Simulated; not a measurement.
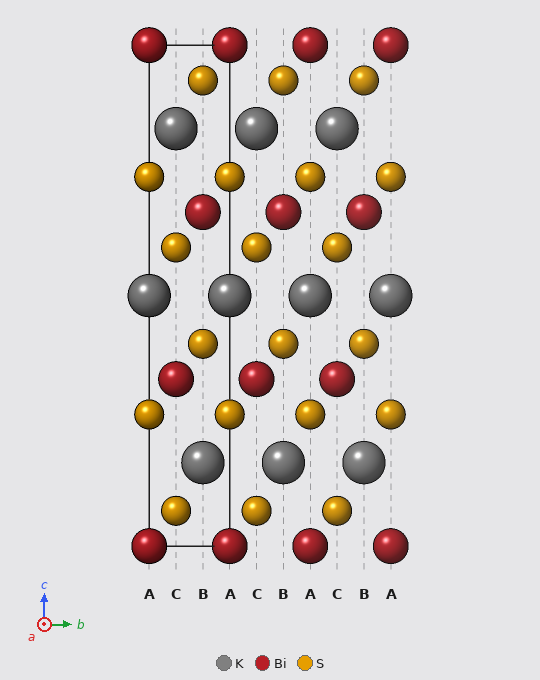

The picture looks along a close-packed row of the hexagonal mesh; c points upwards. The dashed lines mark the three columns A (0, 0), B (1/3, 2/3) and C (2/3, 1/3). The sequence starts with the first layer at or above the cell's origin.

KBiS2 (space group R-3m, No. 166): the end point of a relaxation at fixed volume with DFT PBEsol, scalar-relativistic, plane waves, PAW.

Q: Read off the stacking sequence over one period.

A: Bi(A) – S(C) – K(B) – S(A) – Bi(C) – S(B) – K(A) – S(C) – Bi(B) – S(A) – K(C) – S(B) (twelve layers in 22.17 Å).

Q: How are the S layers alone stacked?

A: S layers alone: CABCAB, the cubic close-packed type.

Q: Which positions between or in the S layers do the other atoms fill?

A: K: three octahedral sites; Bi: three octahedral sites (per hexagonal cell).

Q: What short polytype symbol fits?

A: Polytype symbol O3, Delmas's symbol (site of K and number of slabs in the repeat).

Heights of the layers:

```csv
layer,atoms (column),height (Å),to next (Å)
1,Bi(A),0.00,1.56
2,S(C),1.56,2.13
3,K(B),3.70,2.13
4,S(A),5.83,1.56
5,Bi(C),7.39,1.56
6,S(B),8.96,2.13
7,K(A),11.09,2.13
8,S(C),13.22,1.56
9,Bi(B),14.78,1.56
10,S(A),16.35,2.13
11,K(C),18.48,2.13
12,S(B),20.61,1.56
```

Cost: the PBEsol fixed-volume relaxation behind this (4 atoms in its input) took 29 s (wall time) on 4 threads of Arm Neoverse N1. The command was `dft run input.yaml --threads 4 --pin off --max-ram 4096MiB --backend cpu --events-out ev --progress --plain --runs-dir out`. The host was shared, and the program was a development build.
